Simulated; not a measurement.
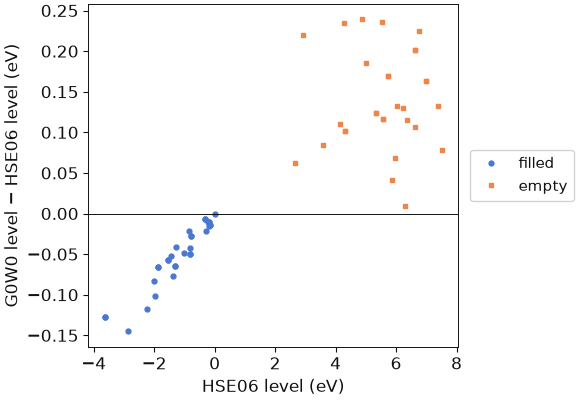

Change of each level from HSE06 to G0W0 against its HSE06 energy, both sets counted from their own valence top. Levels over 8 eV under the top or 5 eV above the conduction bottom aren't drawn.

System: NiAs-type GaN, space group P6_3/mmc, 4 atoms in the cell, relaxed with r2SCAN; a = 2.967 Å, c = 5.033 Å (hexagonal axes). Starting point: HSE06, built-in PAW set, no spin polarisation, no spin-orbit coupling, 6×6×4 k mesh, 420 eV cutoff, fixed occupations. Many-body step: G0W0 with empty bands 144, screening cutoff 140 eV and frequency treatment contour deformation.

> By how much does the gap open?

Over the k points that were corrected, the smallest gap goes from 2.67 eV in HSE06 ((0.00, 0.17, 0.00) to K) to 2.73 eV in G0W0 ((0.00, 0.17, 0.00) to K), a change of +0.06 eV (+2 %).

> Is the correction a rigid shift of the empty levels?

Counted from the valence top, the lowest empty level moves by +0.22 eV at Γ, +0.24 eV at (0.00, 0.17, 0.00) and +0.06 eV at K; over the 16 points that were corrected the shifts run from +0.06 to +0.24 eV: a spread of 0.18 eV on a mean of 0.16 eV, so one scissor shift doesn't describe this level. Only two empty levels a point were corrected, so a higher one could drop under them. The top filled level also moves against the valence top, by −0.13 eV at K.

> Is the valence band stretched or squeezed?

Down to 3.6 eV under the top, the filled levels drop by about 0.04 eV more for each eV of depth, so the valence band is stretched by about 4 %.

```
           k point  HSE06 direct gap (eV)  G0W0 direct gap (eV)
                 Γ                   3.06                  3.29
(0.00, 0.17, 0.00)                   4.88                  5.12
                 K                   6.29                  6.48
```

The filled d shell of Ga makes GW gaps converge slowly, so they lie under their value at the basis limit. The k mesh is thin for GW. The PAW data sets were made with another functional. The usual form of GaN is wurtzite. Bands, cutoffs and mesh are finite, so these values aren't at the basis limit.

Cost: the run behind this (4 atoms in its input) took 81 s of wall time on 2 threads of Intel Xeon 6975P-C (Granite Rapids), with a peak memory of 1.1 GiB. Command: `dft run input.yaml --threads 2 --pin off --max-ram 3686MiB --backend cpu --events-out ev --progress --plain --runs-dir out`. The host was shared, and the program was a development build.
